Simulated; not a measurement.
System: MgO, space group P2/m, 4 atoms in the cell.

```yaml
crystal:
  lattice:
    - [2.96858, 0.00000, -0.00015]
    - [0.00000, 3.00015, 0.00000]
    - [-0.97191, 0.00000, 5.33136]
  atoms:
    - { symbol: Mg, position: [0.00000, 0.00000, 0.00000] }
    - { symbol: Mg, position: [0.50000, 0.50000, 0.50000] }
    - { symbol: O, position: [0.40674, 0.00000, 0.74182] }
    - { symbol: O, position: [0.59326, 0.00000, 0.25818] }
```

DFT PBE, scalar-relativistic, plane waves, PAW, no spin polarisation, 10×10×6 k mesh.

What will the band structure look like? The path is Γ–Z–D–B–Γ–A–E–Z–C2–Y2–Γ.

A semiconductor. The gap along this path is 1.52 eV and indirect, from the valence-band top at Z to the conduction-band bottom at Γ; the smallest direct gap is 1.65 eV, at Γ. The top valence level at Z is a single band, not degenerate (spin aside). The top valence band spans 1.1 eV and the lowest conduction band 4.2 eV. The direct gaps are 3.58 eV at B, 5.47 eV at D and 5.87 eV at A.

The structure is an invented one, so it need not be a known or stable phase.

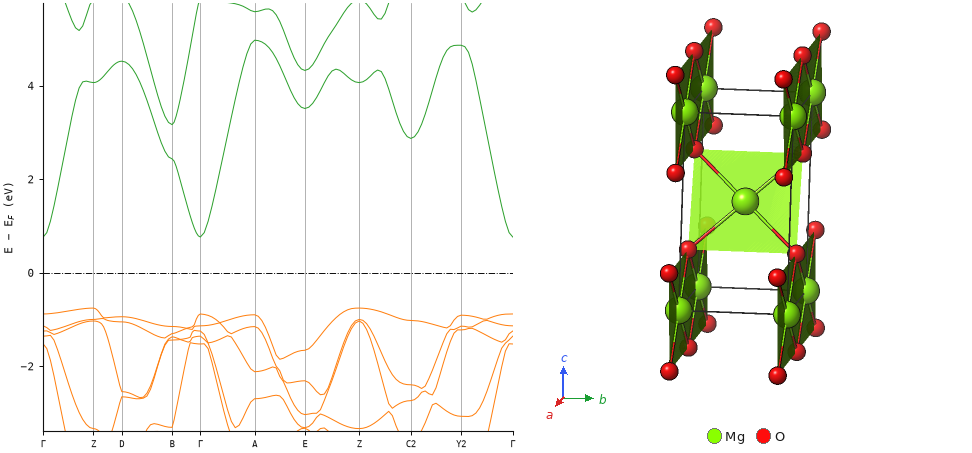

Band structure, beside the structure. Energies are counted from the Fermi level. The path runs straight from each named point to the next.

The PBE single point behind this (4 atoms in its input) took 47 s on one thread of Intel Xeon at 2.7 GHz, with a peak memory of 0.62 GiB. Command: `dft run input.yaml --threads 1 --pin off --max-ram 2560MiB --backend cpu --events-out ev --progress --plain --runs-dir out`. The host was shared with other jobs. The program was a development build.
